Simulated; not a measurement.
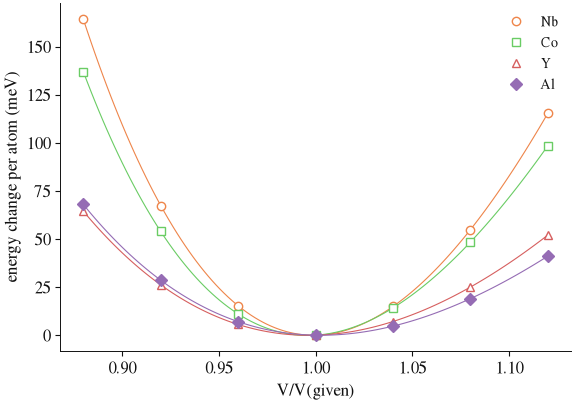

Plotted: energy change per atom against V/V(given), with one curve for each element, for Al, Co, Nb and Y (all in space group P6/mmm (No. 191)).

Calculation: plane-wave DFT, scalar-relativistic PAW made under PBE with cores redone for the functional, no dispersion; the given relaxed cell is scaled uniformly, energy at zero smearing counts from the unscaled cell, pressure at the given Fermi-Dirac smearing is positive in compression. Level: PBE, no spin polarisation.

- wave cutoff: 420 eV
- smearing width: 0.1 eV

Settings that differ: Nb: k mesh 9×9×13; Co: k mesh 11×11×15; Y: k mesh 7×7×10; Al: k mesh 9×9×12; V(given) differs: Nb 18.50 Å³/atom, Co 10.57 Å³/atom, Y 32.55 Å³/atom, Al 17.20 Å³/atom.

Order the curves by fitted bulk modulus, smallest first.

Y 39, Al 67, Nb 164, Co 242 GPa.

Note: held non-magnetic: a magnetic state may lie lower (Co).

The computed values:

Nb:
| V/V(given) | energy change per atom (meV) |
| --- | --- |
| 0.88 | 164 |
| 0.92 | 67 |
| 0.96 | 15 |
| 1.00 | 0 |
| 1.04 | 15 |
| 1.08 | 55 |
| 1.12 | 115 |

Co:
| V/V(given) | energy change per atom (meV) |
| --- | --- |
| 0.88 | 137 |
| 0.92 | 54 |
| 0.96 | 11 |
| 1.00 | 0 |
| 1.04 | 14 |
| 1.08 | 48 |
| 1.12 | 98 |

Y:
| V/V(given) | energy change per atom (meV) |
| --- | --- |
| 0.88 | 64.46 |
| 0.92 | 26.16 |
| 0.96 | 5.58 |
| 1.00 | 0.00 |
| 1.04 | 7.13 |
| 1.08 | 25.03 |
| 1.12 | 52.05 |

Al:
| V/V(given) | energy change per atom (meV) |
| --- | --- |
| 0.88 | 67.95 |
| 0.92 | 28.59 |
| 0.96 | 7.06 |
| 1.00 | 0.00 |
| 1.04 | 4.74 |
| 1.08 | 19.03 |
| 1.12 | 41.10 |

Run times: 28 timed runs behind this (PBE equation of state; inputs of 3 atoms) needed 2.3 to 13 s of wall time each (median 6.9 s), on one thread of Intel Xeon Platinum 8259CL (Skylake/Cascade Lake). Launch command: `dft run input.yaml --threads 1 --pin off --max-ram 3584MiB --backend cpu --events-out ev --progress --plain --runs-dir out`. The hosts were shared, and the program was a development build.
